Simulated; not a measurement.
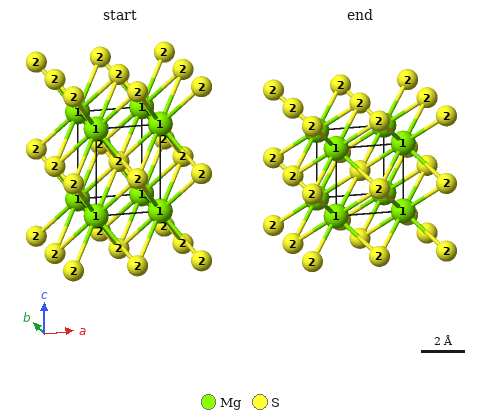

The structure of solid MgS (a generated structure, set up in P4/mmm) (coarse preliminary run) before (left) and after (right) a relaxation, at one scale.

Style: ball-and-stick. Shown: the cell of the calculation, slightly off an axis.

Computed with an electronic-structure code, DFT PBE, scalar-relativistic, plane waves, PAW. Set-up: plane-wave cutoff 420 eV; k-point mesh 6 × 6 × 4; occupations gaussian; smearing width 0.1 eV; no spin polarisation; cell and atoms relaxed; force threshold 0.04 eV/Å; at most 70 steps.

Question: What changed between the two?

Answer: The atoms keep their places relative to the cell (all moves are under 0.005 Å). The drawn cell changes as follows: a = b 3.120 → 3.267 Å (+4.7 %), c 4.230 → 3.288 Å (−22.3 %); the volume changes by −14.8 %. Among the contacts that change: Mg1–S2 3.056 → 2.835 Å. The space group, which depends on the tolerance, stays P4/mmm (No. 123). Over 6 accepted moves (7 points after the start) the energy falls by 1.112 eV per cell of the calculation. All forces vanish by symmetry, so only the cell relaxes. Pressure: −5.35 GPa at the start and 0.01 GPa at the end. At 1 point the geometry stayed and the basis and grid were re-selected for the new cell (energy shift of 0.1 meV per cell of the calculation at most each time).

Limits of the set-up: the k-point mesh may be coarse for a cell with partly filled bands.

Time and hardware: the PBE cell relaxation behind this (2 atoms in its input) took 5 s on one thread of Intel Xeon 6975P-C (Granite Rapids), with a peak memory of 0.35 GiB. Command: `dft run input.yaml --threads 1 --pin off --max-ram 2560MiB --backend cpu --events-out ev --progress --plain --runs-dir out`. The host was shared, and the program was a development build.
